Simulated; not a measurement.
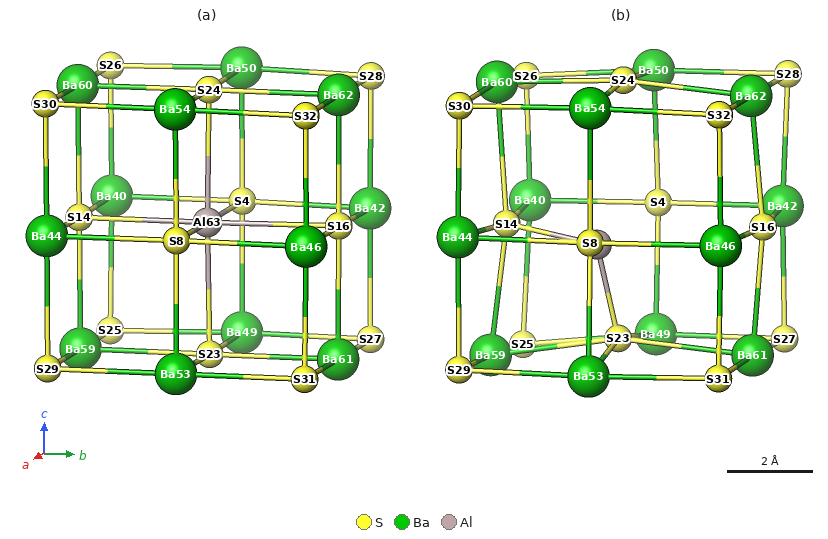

The structure of a defect cell of composition S₃₂Ba₃₀Al₂ before (left) and after (right) a relaxation, at one scale.

Style: ball-and-stick. Shown: the atoms within 5.8 Å of the atom that moves most (axes of the cell of the calculation (origin shifted)), slightly off an axis.

All numbers below come from DFT, PBEsol, PAW, plane waves. (plane-wave cutoff 420 eV; k-point mesh 1 × 1 × 1; mesh shifted by (0.25, 0.25, 0.25); no spin polarisation; atoms relaxed in a fixed cell; force threshold 0.03 eV/Å; at most 80 steps)

### What changed between the two?

The energy falls by 1.860 eV per cell of the calculation in 10 geometry steps. The largest force component goes from 0.47 to 0.02 eV/Å. The atom that moves furthest is Al63 (0.82 Å along [1 −1 −1]). By element the largest moves are Al 0.82 Å, S 0.44 Å, Ba 0.18 Å. The cell stays as it was. Some distances before and after: S23–Al63 3.158 → 2.365 Å, S16–Al63 3.201 → 3.992 Å, S14–Al63 3.131 → 2.356 Å, S24–Al63 3.180 → 3.950 Å. The run took 23 s on 1 × NVIDIA GB300 Max-Q with 8 threads of Arm Neoverse-V2, peak memory 2.1 GiB.
